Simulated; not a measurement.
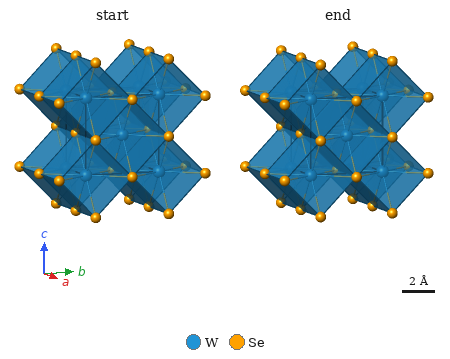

The structure of crystalline WSe (built on the CsCl (B2) type) before (left) and after (right) a relaxation, at one scale.

The picture is a polyhedral view of the reduced cell, seen slightly off an axis. Lengths and directions refer to the drawn axes.

Case: antiferromagnetic, doubled cell, propagation vector (0, 1/2, 1/2).

These are results of DFT r2SCAN+U, scalar-relativistic, plane waves, PAW, not measurements. Set-up: plane-wave cutoff 500 eV; k-point mesh 12 × 12 × 6; occupations gaussian; smearing width 0.1 eV; U W 6.2 eV; collinear spin; cell and atoms relaxed; force threshold 0.01 eV/Å; at most 60 steps.

Summarise the run.

Answer. The run was cut off at its time limit before the relaxation converged, so the last structure is only a point on the way. The atoms keep their places relative to the cell (all moves are under 0.005 Å). Cell: a 3.537 → 3.527 Å (−0.3 %), b = c 5.002 → 4.910 Å (−1.8 %). Volume −3.9 %. Near-neighbour distances that change, for instance: Se–W 3.063 → 3.023 Å. Within 0.06 Å the space group is Pm-3m at the start and Pm-3m at the end; at a tighter tolerance it can be lower. Over 2 geometry steps the energy falls by 9.0 meV per atom. All forces vanish by symmetry, so only the cell relaxes. The pressure goes from −2.76 to −0.14 GPa.

Run time: the r2SCAN+U cell relaxation behind this (4 atoms in its input) was stopped at its time limit after 8.1 min of wall time on one thread of Intel Xeon at 2.5 GHz (Skylake/Cascade Lake), with a peak memory of 1.4 GiB. The command was `dft run input.yaml --threads 1 --pin off --max-ram 2560MiB --backend cpu --events-out ev --progress --plain --runs-dir out`. The host was shared, and the program was a development build.
